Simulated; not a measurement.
System: ThN (space group F-43m).

How it was computed, with an electronic-structure code: plane-wave density functional theory, PAW datasets, Gaussian smearing 0.05 eV: equation of state, the given cell scaled in volume with shape and atoms relaxed at each volume (as far as symmetry leaves them free); third-order Birch-Murnaghan fit. All runs: no spin polarisation.

```tsv
setting	value
PAW set	soft_2
k mesh	10×10×10
symmetry use	detected
```

Settings that differ: r2SCAN: wave cutoff 500 eV; PBE: wave cutoff 420 eV; V(given) differs: r2SCAN 21.46 Å³/atom, PBE 21.44 Å³/atom.

Describe the result: the energy above the given cell against V/V(given), with one curve for each functional. The cases: r2SCAN; PBE.

The fitted equilibrium volumes, smallest first, are PBE 21.43, r2SCAN 21.44 Å³/atom. The fitted bulk moduli, smallest first, are PBE 113, r2SCAN 113 GPa.

r2SCAN:
| V/V(given) | energy above the given cell (meV/atom) |
| --- | --- |
| 0.96 | 12.51 |
| 0.98 | 2.83 |
| 1.00 | 0.00 |
| 1.02 | 3.16 |
| 1.04 | 11.67 |
| 1.07 | 33.67 |

PBE:
| V/V(given) | energy above the given cell (meV/atom) |
| --- | --- |
| 0.945 | 24.66 |
| 0.960 | 12.58 |
| 0.980 | 2.93 |
| 1.000 | 0.00 |
| 1.020 | 3.18 |
| 1.040 | 11.71 |
| 1.070 | 33.53 |
| 1.100 | 65.06 |

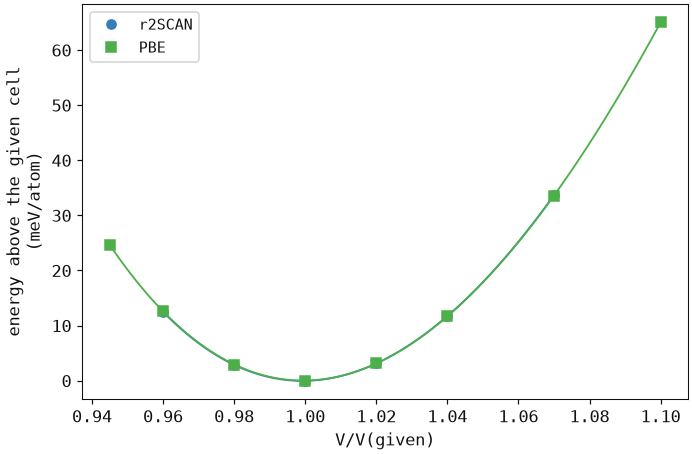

Wall time of the runs with 2 atoms in the input, where recorded: PBE single point (8 runs), 1.9 to 24 s each on 2 threads (processor not recorded); r2SCAN single point (6 runs), 2.7 to 17 s each on 2 threads of Arm Neoverse V2. The times give a sense of scale, and aren't a controlled comparison. Some hosts were shared with other jobs. The program was a development build.
